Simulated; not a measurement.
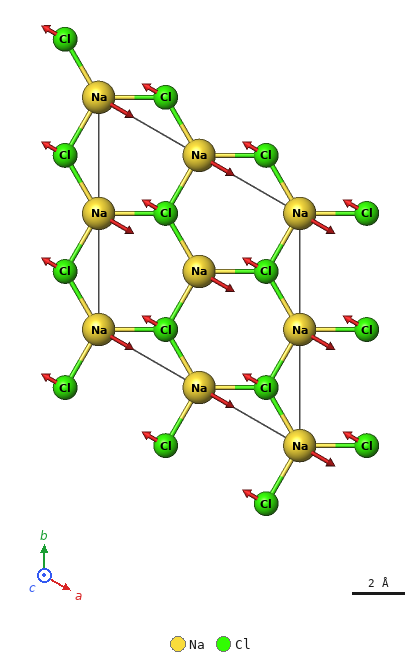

One vibrational mode of a free-standing layer of NaCl (a generated structure) at the zone centre. Displacements are drawn as red arrows; their common scale and sign are arbitrary. A ball-and-stick model of the 2 × 2 repeat of the cell, outlined in the plane, without the vacuum, seen along the c axis.

Computed with an electronic-structure code, DFT PBE, scalar-relativistic, plane waves, PAW. Set-up: plane-wave cutoff 420 eV; k-point mesh 6 × 6 × 1; occupations fixed; no spin polarisation.

Frequencies are those without the non-analytic (LO–TO) term.

What mode is this, and where does it lie in the spectrum?

This is the E′ mode (doubly degenerate; one member of the set is drawn) at 29.4 meV, the highest optical level, infrared- and Raman-active by symmetry. The Na sublattice moves against the Cl sublattice, along a of the drawn cell; it stretches short Cl–Na bonds (2.62 Å); the kinetic energy is shared as Na 61 %, Cl 39 %.

Timing: the PBE phonon run behind this took 2.4 min of wall time on one thread of Arm Neoverse V2, with a peak memory of 0.95 GiB. The host was shared, and the program was a development build.
